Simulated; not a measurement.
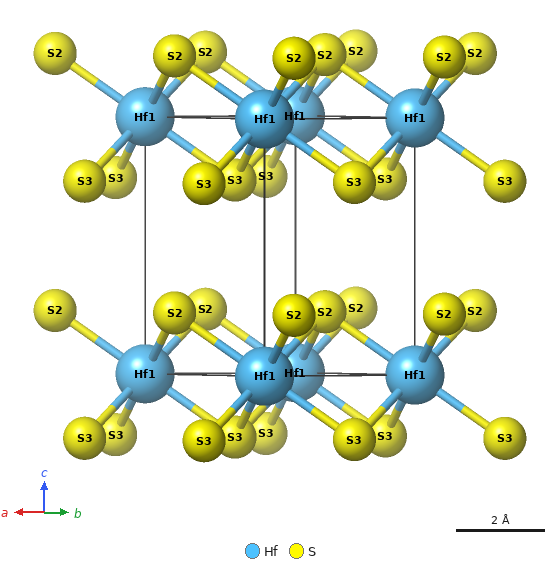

This is a crystal of HfS2 (built on the 1T (CdI2) bulk type). Style: ball-and-stick. Shown: the cell of the calculation, from a free direction.

These are results of DFT, PBE, plane waves, PAW, not measurements. Set-up: plane-wave cutoff 420 eV; k-point mesh 12 × 12 × 4; occupations fermi dirac; smearing width 0.02 eV; no spin polarisation.

Change: All lengths are scaled by −4.0 % (volume −11.5 %) and the S atoms are displaced by 0.11 Å relative to the cell: S3 0.11 Å along −c. No relaxation follows.

Question: Predict the response.

Answer: Among the bonded contacts that change: Hf–S 2.542 → 2.502 Å. The space group stays P-3m1 (No. 164). Energy change: +76.7 meV per atom. The pressure goes from 2.1 to 9.6 GPa. The principal stresses (compression positive) are 6.8 GPa along c and 10.9 GPa across it. The largest forces, 0.2 eV/Å, act on S2 and S3; on S3 it points along −c. The forces point along the displacements, not back (cosine 1.00).

The changed structure in the same view:

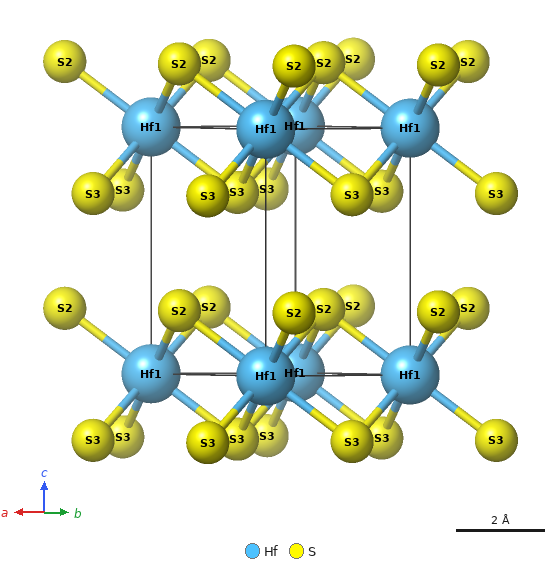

Limits of the set-up: without a dispersion correction the spacing of layers or molecules that only dispersion holds together is unreliable.

Of two timed runs behind this (PBE single point; inputs of 3 atoms), the shorter took 2 s of wall time and the longer 2.3 s, on 2 threads of AMD EPYC 7R13 (Zen 3). Launch command: `dft run input.yaml --threads 2 --pin off --max-ram 20275MiB --backend cpu --events-out ev --progress --plain --runs-dir out`. The hosts were shared, so the times are rough. The program was a development build.
